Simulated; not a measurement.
System: V, space group Fm-3m (No. 225).

The given structure:
```
CELL_PARAMETERS angstrom
0.00000 1.88571 1.88571
1.88571 0.00000 1.88571
1.88571 1.88571 0.00000
ATOMIC_POSITIONS crystal
V 0.00000 0.00000 0.00000
```

Input of one of the runs behind the figure:
```
crystal:
  lattice:
    - [0.0, 1.8602211003, 1.8602211003]
    - [1.8602211003, 0.0, 1.8602211003]
    - [1.8602211003, 1.8602211003, 0.0]
  atoms:
    - { symbol: V, position: [0.0, 0.0, 0.0] }
hamiltonian:
  xc: pbesol
  pseudopotentials:
    kind: paw
    paw:
      V: "pseudopotentials/V.paw"
basis:
  ecutwfc: 420
  fft_grid_basis: typed
kpoints:
  mp_grid: { grid: [16, 16, 16], shift: [0, 0, 0] }
magnetization:
  spin_polarized: false
scf:
  occupations: { method: fermi_dirac, width: 0.1 }
  lower_state_search: "off"
output:
  stress: true
```

How it was computed, with an electronic-structure code: plane-wave DFT, scalar-relativistic PAW made under PBE with cores redone for the functional, no dispersion; the given relaxed cell is scaled uniformly, energy at zero smearing counts from the unscaled cell, pressure at the given Fermi-Dirac smearing is positive in compression. Level: PBEsol, no spin polarisation.

wave cutoff 420 eV; smearing width 0.1 eV; k mesh 16×16×16.

V(given) is 13.41 Å³/atom.

Describe the result: the energy change per atom and pressure against V/V(given). The V/V(given) takes the values 0.88, 0.92, 0.96, 1.00, 1.04, 1.08, 1.12.

A third-order Birch–Murnaghan fit gives V0 = 13.38 Å³/atom, B0 = 190 GPa and B′ = 3.8. The energy change per atom is 135 meV at V/V(given) 0.88 and 99 meV at 1.12; the lowest computed point is at V/V(given) 1.00 (0 meV), in a single well. The pressure falls from 30.57 GPa at V/V(given) 0.88 to −17.22 GPa at 1.12, and changes sign near 1.00.

```tsv
V/V(given)	energy change per atom (meV)	pressure (GPa)
0.88	135	30.57
0.92	55	18.36
0.96	12	8.28
1.00	0	-0.05
1.04	13	-6.92
1.08	47	-12.57
1.12	99	-17.22
```

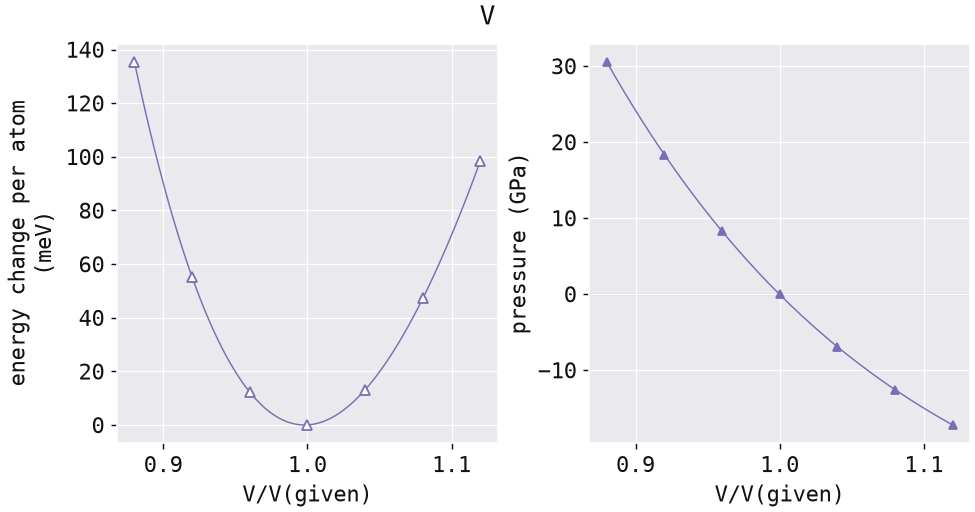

Cost: 7 timed runs behind this (PBEsol equation of state) took 0.71 to 1 s of wall time each (median 0.73 s), on 2 threads of Arm Neoverse V2. The hosts were shared, so the times are rough. The program was a development build.
